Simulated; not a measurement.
Al3InAs4

The calculation's input:

```
crystal:
  lattice:
    - [4.1273242373, 0.0, 0.0]
    - [0.0, 4.1273242373, 0.0]
    - [0.0, 0.0, 11.6791398568]
  atoms:
    - { symbol: Al, position: [0.0, 0.0, 0.7591844052] }
    - { symbol: As, position: [0.0, 0.5, 0.8796182389] }
    - { symbol: Al, position: [0.5, 0.5, 0.0] }
    - { symbol: As, position: [0.5, 0.0, 0.1203817611] }
    - { symbol: Al, position: [0.0, 0.0, 0.2408155948] }
    - { symbol: As, position: [0.0, 0.5, 0.3592133764] }
    - { symbol: In, position: [0.5, 0.5, 0.5] }
    - { symbol: As, position: [0.5, 0.0, 0.6407866236] }
kpoints:
  mp_grid: { grid: [6, 6, 2] }
hamiltonian:
  xc: r2scan
scf:
  occupations: { method: fermi_dirac, width: 0.02 }
relax:
  f_tol: 0.005
  cell: {}
output:
  write_density: true
  write_potential: true
  elf: true
  volumetric_format: npy
```

Launched as:

```sh
dft run input.yaml --threads 4 --pin off --max-ram 6451MiB --backend cpu --events-out ev --progress --plain --runs-dir out
```

Below, planes, directions and counts refer to the conventional cell (a = 4.09 Å, b = 4.09 Å, c = 11.57 Å, α = 90.00°, β = 90.00°, γ = 90.00°).

The fields are those of the run's last geometry, not of the input's.

Space group P-4m2; started from the ordered alloy on zincblende lattice prototype, which need not be the ambient phase.

Theory: DFT, r2SCAN, plane waves, PAW.

**What will maps of the valence pseudo-density and electron localisation function show?**

Al–As (2.47 Å): the density is about 0.47 e/Å³ at the midpoint; the ELF peaks at about 0.95 between the atoms; a covalent bond.
In–As (2.61 Å): ρ is about 0.43 e/Å³ halfway; the ELF peaks at about 0.75 between the atoms (a covalent bond).

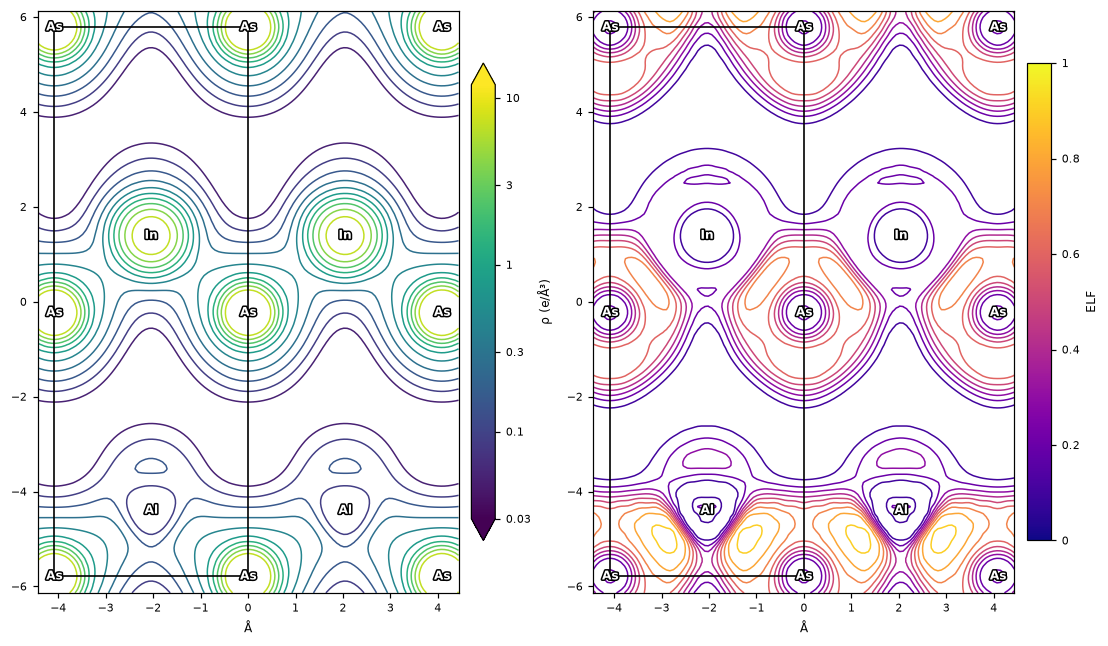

Computed valence pseudo-density and electron localisation function on the (010) plane of the conventional cell, in this order. 

The density is the valence pseudo-density of a PAW calculation; it isn't the true density close to the nuclei.

The r2SCAN relaxation behind this (8 atoms in its input) needed 51 s of wall time on 4 threads of Arm Neoverse V1, with a peak memory of 0.93 GiB. The host was shared, so the time is rough. The program was a development build.
